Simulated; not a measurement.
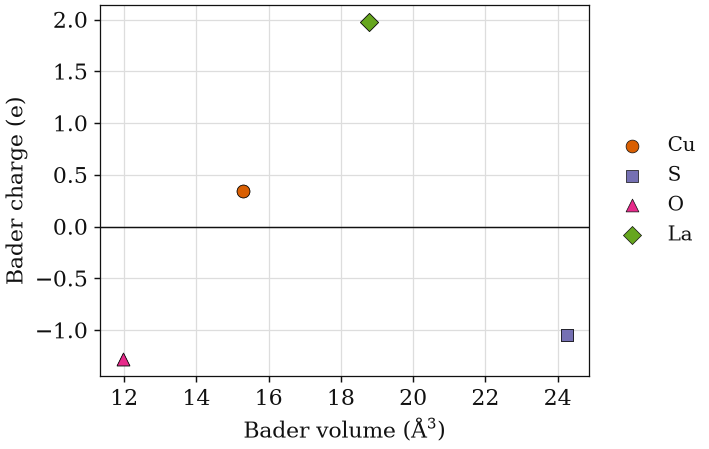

Source: calculation with the program.

Bader charges of the atoms (positive: electrons lost), against the volumes of their basins.

This input was run:

```
crystal:
  lattice:
    - [3.981144, 0.0, 0.0]
    - [0.0, 3.981144, 0.0]
    - [0.0, 0.0, 8.871677]
  atoms:
    - { symbol: La, position: [0.25, 0.25, 0.13612] }
    - { symbol: La, position: [0.75, 0.75, 0.86388] }
    - { symbol: S, position: [0.25, 0.25, 0.69432] }
    - { symbol: S, position: [0.75, 0.75, 0.30568] }
    - { symbol: O, position: [0.75, 0.25, 0.0] }
    - { symbol: O, position: [0.25, 0.75, 0.0] }
    - { symbol: Cu, position: [0.75, 0.25, 0.5] }
    - { symbol: Cu, position: [0.25, 0.75, 0.5] }
  symmetry: { tolerance: 0.0003 }
kpoints:
  mp_grid: { grid: [7, 7, 3], shift: [0, 0, 0] }
  band_path:
    path:
      - [0.0, 0.0, 0.0]
      - [0.0, 0.5, 0.0]
      - [0.5, 0.5, 0.0]
      - [0.0, 0.0, 0.0]
      - [0.0, 0.0, 0.5]
      - [0.0, 0.5, 0.5]
      - [0.5, 0.5, 0.5]
      - [0.0, 0.0, 0.5]
      - [0.0, 0.5, 0.0]
      - [0.0, 0.5, 0.5]
      - [0.5, 0.5, 0.0]
    npoints: 6
magnetization:
  spin_polarized: false
scf:
  occupations: { method: fermi_dirac }
  lower_state_search: "off"
  max_iter: 200
hamiltonian:
  pseudopotentials: { kind: paw }
  xc: pbe
basis:
  ecutwfc: 420
  fft_grid_basis: typed
output:
  forces: true
  stress: true
  eigenvalues: true
  bader: true
  populations: true
  elf: true
  write_potential: true
  volumetric_format: npy
  dos:
    e_range: [-12, 8]
    de: 0.05
    projected: { site_lists: { Cu: [Cu], La: [La], O: [O], S: [S] } }
checkpoint:
  read: saved_state
```

> Which way does charge flow, and how much?

The Bader charges are La +1.97 e, Cu +0.35 e, S −1.04 e and O −1.28 e. Summed over the cell, La gives up most (3.9 e) and O takes most (2.6 e).

> Which atoms take the most room?

S has the largest basins, 24.3 Å³ on average, and O the smallest, 12.0 Å³.

The structure was built from a prototype or by substitution, so it need not be a known phase. The atoms aren't at rest in this cell (largest force 1.8 eV/Å), so the relaxed material can differ.

Time and hardware: the run behind this (8 atoms in its input) took 66 s on one thread (processor not recorded). The program was a development build.
